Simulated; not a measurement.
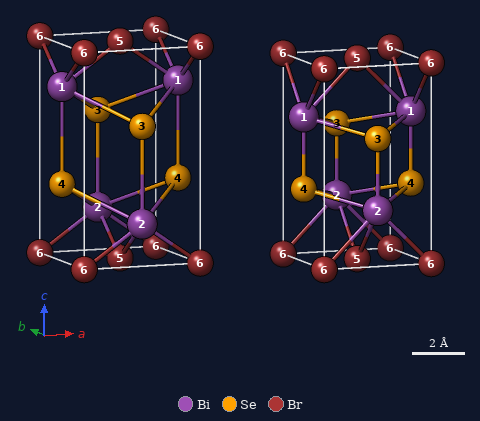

Two geometries of solid BiSeBr (built on the CaClF-129 type type), drawn at one scale. One is the start of a relaxation, the other its converged end. Style: ball-and-stick. Shown: the cell of the calculation, slightly off an axis.

Theory: DFT, PBEsol, plane waves, PAW. Settings: plane-wave cutoff 420 eV; k-point mesh 4 × 4 × 4; occupations fermi dirac; smearing width 0.03 eV; no spin polarisation; cell and atoms relaxed; force threshold 0.01 eV/Å; at most 120 steps.

Q: Which geometry has the lower energy?

A: The right one is the relaxed one. The energy falls by 544 meV per atom in 8 accepted moves (9 points after the start). Largest force component: 2.6 eV/Å at the start, 0.0071 eV/Å at the end. The pressure goes from −3.89 to −0.03 GPa. The SCF was repeated once at an unchanged geometry on a basis and grid sized afresh for the cell, which shifted the energy by 0.8 meV per atom at most. The largest moves relative to the cell, 0.66 Å, are those of Bi1 and Bi2. Bi1 goes along −c. By element the largest moves are Bi 0.66 Å, Se 0.06 Å. Br stays in place. The volume changes by −21.1 %, with a = b 4.811 → 4.442 Å (−7.7 %), c 8.492 → 7.861 Å (−7.4 %). Some distances before and after: Bi1–Se4 3.821 → 2.822 Å, Bi1–Se3 3.662 → 3.209 Å, Bi1–Br5 2.921 → 3.120 Å. Among the angles between lasting bonds that change: Br5–Bi2–Br5 110.9° → 90.8°, Bi1–Br6–Bi1 110.9° → 90.8°, Br5–Bi2–Br6 71.2° → 60.5°. The space group stays P4/nmm (No. 129). The run took 2.1 min on 2 threads of Intel(R) Xeon(R) Processor @ 2.50GHz (Skylake/Cascade Lake), with other jobs on the host, peak memory 0.58 GiB.
